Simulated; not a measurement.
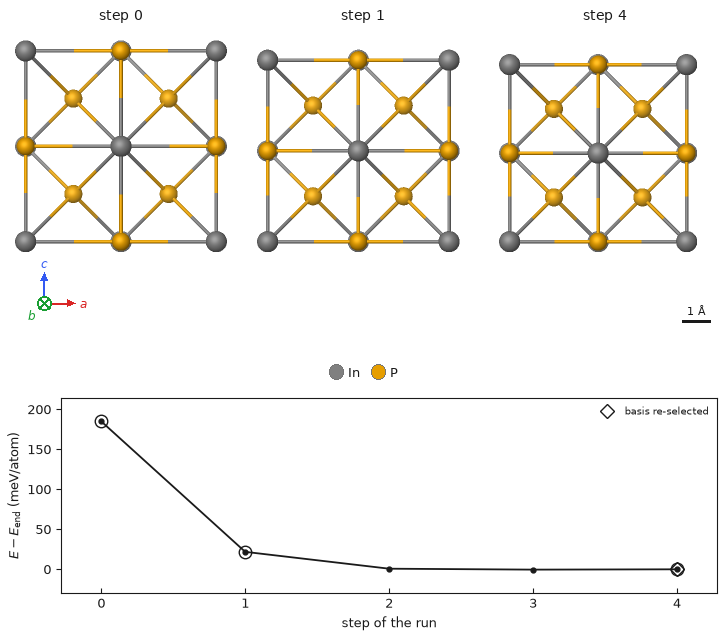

Frames of a relaxation of solid InP$_{3}$ (built on the BiF3 (D0 type) (coarse preliminary run), marked on the history of the run. A ball-and-stick model of the conventional cell (4 times the calculation's cell), seen along the b axis. Lengths and directions refer to the drawn axes.

Case: BiF3 (D0_3) type (Fm-3m, No. 225).

Method: DFT r2SCAN, scalar-relativistic, plane waves, PAW. Set-up: plane-wave cutoff 500 eV; k-point mesh 4 × 4 × 4; occupations gaussian; smearing width 0.1 eV; no spin polarisation; cell and atoms relaxed; force threshold 0.04 eV/Å; at most 70 steps.

> What happens along the run?

The atoms keep their places relative to the cell (all moves are under 0.005 Å). The volume changes by −20.0 %, with a = b = c 6.971 → 6.471 Å (−7.2 %). Among the contacts that change: In–P 3.486 → 3.235 Å, In–P 3.019 → 2.802 Å. The space group stays Fm-3m (No. 225). The energy falls by 185 meV per atom in 3 accepted moves (4 points after the start). All forces vanish by symmetry, so only the cell relaxes. Pressure: −11.72 GPa at the start and −0.17 GPa at the end. The SCF was repeated once at an unchanged geometry on a basis and grid sized afresh for the cell, which shifted the energy by 0.4 meV per atom at most. The run took 17 s on 1 thread of Arm Neoverse V2, on a shared host, peak memory 0.52 GiB. Energy changes below include the shifts from bases selected anew. From step 0 to 1: volume −13.9 %, energy −163 meV per atom. From step 1 to 4: volume −7.1 %, energy −21.8 meV per atom.

```json
{"step": "0", "E − E(0), meV/atom": "0.00", "pressure, GPa": "-11.72", "volume, Å³/atom": "21.176", "note": ""}
{"step": "1", "E − E(0), meV/atom": "-163.06", "pressure, GPa": "-4.85", "volume, Å³/atom": "18.228", "note": ""}
{"step": "2", "E − E(0), meV/atom": "-184.12", "pressure, GPa": "1.36", "volume, Å³/atom": "16.602", "note": ""}
{"step": "3", "E − E(0), meV/atom": "-185.28", "pressure, GPa": "-0.16", "volume, Å³/atom": "16.932", "note": ""}
{"step": "4", "E − E(0), meV/atom": "-184.89", "pressure, GPa": "-0.17", "volume, Å³/atom": "16.932", "note": "same geometry, new basis"}
```
